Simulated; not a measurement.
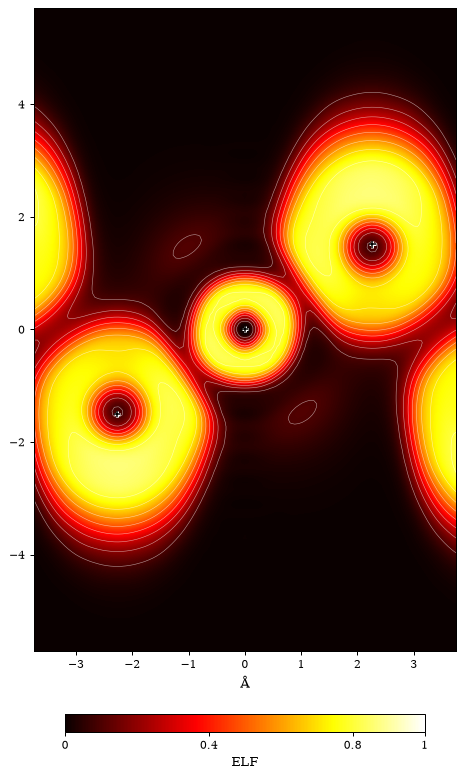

The ELF on a plane through atoms (crosses mark nuclei in the plane).

All numbers below come from DFT, HSE06, plane waves, PAW.

Candidates:
A. ZrSe₂ (slab), a = 3.93 Å, b = 3.93 Å, c = 30.81 Å, α = 90.00°, β = 90.00°, γ = 120.00°. Started from the 1T monolayer prototype, which need not be the ambient phase; changed on purpose from its base cell (hydrostatic strain +3.0%).
B. PtSe₂, a = 3.77 Å, b = 3.77 Å, c = 5.33 Å, α = 90.00°, β = 90.00°, γ = 120.00°. Space group P-3m1; started from the 1T (CdI2) bulk prototype, which need not be the ambient phase; changed on purpose from its base cell (hydrostatic strain +1.0%); not relaxed (largest force 0.3 eV/Å); computed pressure about −2 GPa in this cell.

Q: Which system is this?

A: Candidate A: ZrSe₂ on the (110) plane of the calculation cell, a cut from vacuum to vacuum, which holds Zr and Se. Zr–Se (2.72 Å): the ELF is about 0.50 at the midpoint.

Run times: of two timed runs behind this (HSE06 single point; inputs of 3 atoms), the shorter took 57 s of wall time and the longer 63 s, on one NVIDIA H100 GPU, with 2 threads of AMD EPYC 7R13 (Zen 3). The hosts were shared, and the program was a development build.
